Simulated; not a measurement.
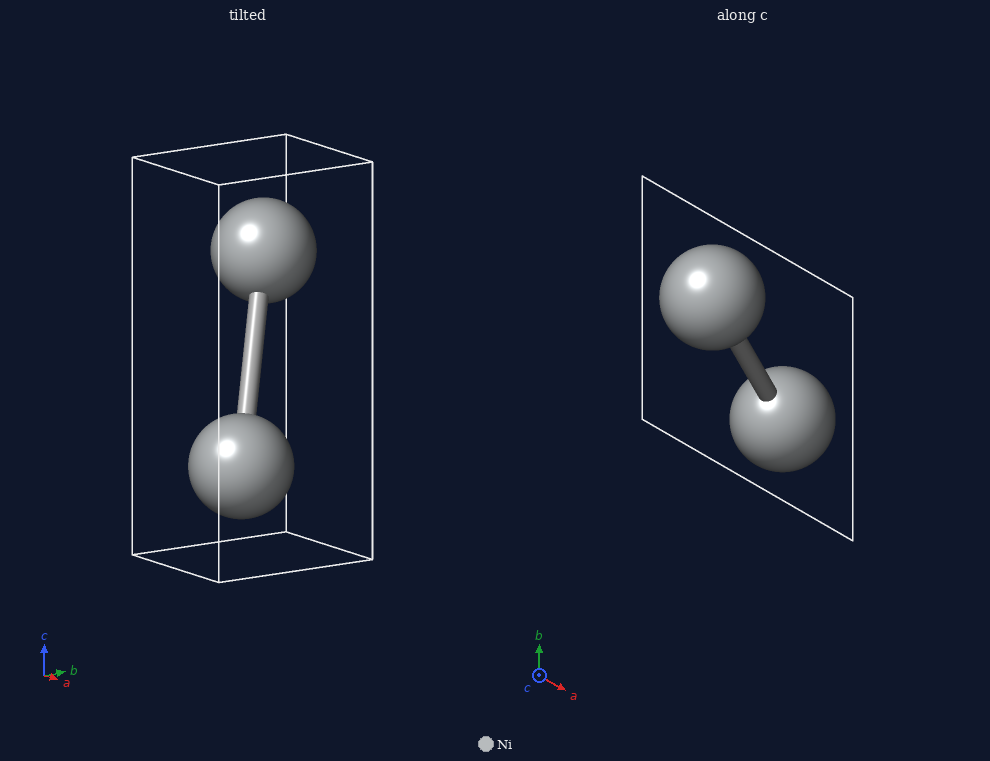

A ball-and-stick rendering, viewed slightly off an axis and along the c axis. Lines trace the edges of the conventional unit cell. Cell: a = 2.48 Å, b = 2.48 Å, c = 4.09 Å, α = 90.00°, β = 90.00°, γ = 120.00°.

The cell started as a structure type filled with this element by a generator (whether the element takes this form wasn't checked). Earlier steps of the study may have refined or changed the cell and positions. The program was used for an electronic-structure calculation on it.

Question: Explain the picture.

Answer: The element is nickel. Space group: P6_3/mmc (No. 194). Lattice: primitive hexagonal. The structure type is hexagonal close-packed (Mg type). The cell holds two atoms. About every Ni there are twelve Ni in an anticuboctahedral arrangement at about 2.5 Å. The bonds build a three-dimensional framework.

The calculation used DFT PBE, scalar-relativistic, plane waves, PAW, with 600 eV cutoff, k-grid 20×20×10, Gaussian smearing of 0.05 eV, collinear spins.

Question: Which atoms carry magnetic moments in this run, and how do they order?

Answer: The state reached is ferromagnetic. Sizes: Ni 0.7 μB; net moment 1.3 μB in the run's cell of 2 atoms.

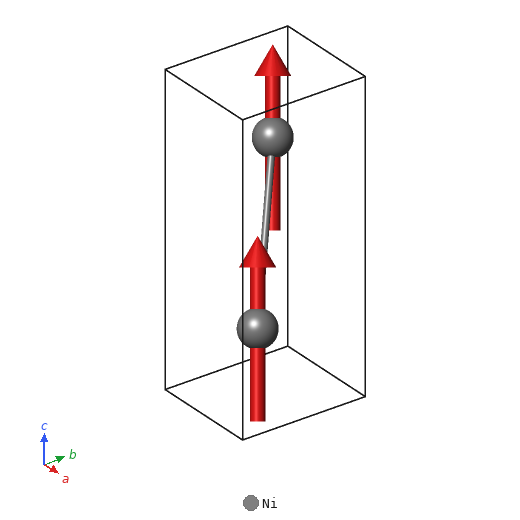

Site moments above 0.25 μB as arrows, small induced ones on non-metal atoms left out (red along the largest or up, blue against, purple across). The run's cell of 2 atoms is drawn.

Question: How large a gap does the method give, if there is one?

Answer: No gap: in this calculation bands cross the Fermi level.

Question: Do the forces and the stress vanish for this geometry?

Answer: Yes. All forces vanish to within 0.01 eV/Å. The pressure is 0.0 GPa, close to zero.

Cost: the run behind this (2 atoms in its input, 2 SCF iterations) took 47 s (wall time) on 2 threads (processor not recorded). The program was a development build.
